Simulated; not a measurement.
System: Cu3Ni.

```
CELL_PARAMETERS angstrom
2.53200 0.00000 0.00000
-1.26600 2.19277 0.00000
0.00000 0.00000 8.38179
ATOMIC_POSITIONS crystal
Cu 0.33333 0.66667 0.74658
Cu 0.33333 0.66667 0.25342
Cu 0.66667 0.33333 0.00000
Ni 0.66667 0.33333 0.50000
```

Space group P-6m2; a structure generated by program, which may or may not match a known phase; computed without spin polarisation.

All numbers below come from DFT PBE, scalar-relativistic, plane waves, PAW.

Q: What will maps of the valence pseudo-density and electron localisation function show?

A: Cu–Cu (2.53 Å): the density is about 0.28 e/Å³ at the midpoint; the ELF is about 0.20 at the midpoint (no shared electron pair shows on this line).
Ni–Ni (2.53 Å): ρ is about 0.3 e/Å³ halfway; the ELF is about 0.25 at the midpoint; no shared electron pair shows on this line.
Bader's partition of the density gives Cu +0.02 and Ni −0.05 e.

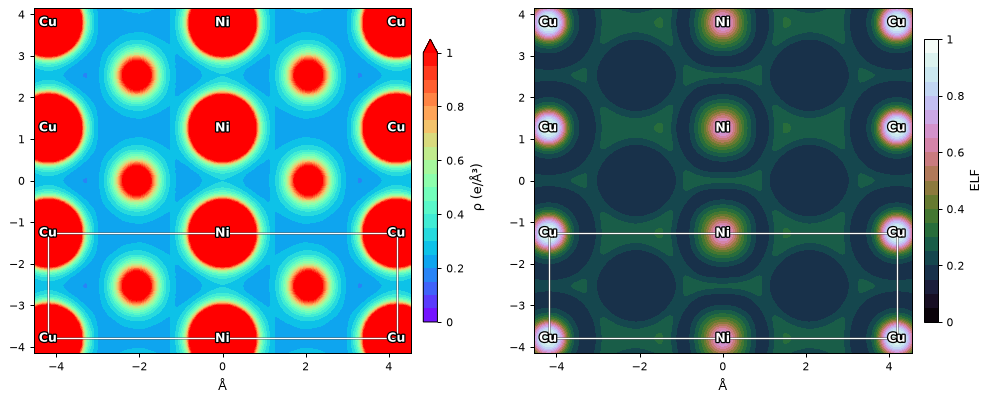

Computed valence pseudo-density and electron localisation function on the (11̄0) plane of the conventional cell, in this order. Atoms just off the plane (Cu, 0.7 Å away) can leave unmarked features too.

The density is the valence pseudo-density of a PAW calculation; it isn't the true density close to the nuclei.

The PBE single point behind this (4 atoms in its input) took 4.6 min of wall time on one thread of Intel Xeon at 2.5 GHz (Skylake/Cascade Lake), with a peak memory of 0.84 GiB. Command: `dft run input.yaml --threads 1 --pin off --max-ram 2560MiB --backend cpu --events-out ev --progress --plain --runs-dir out`. The host was shared, so the time is rough. The program was a development build.
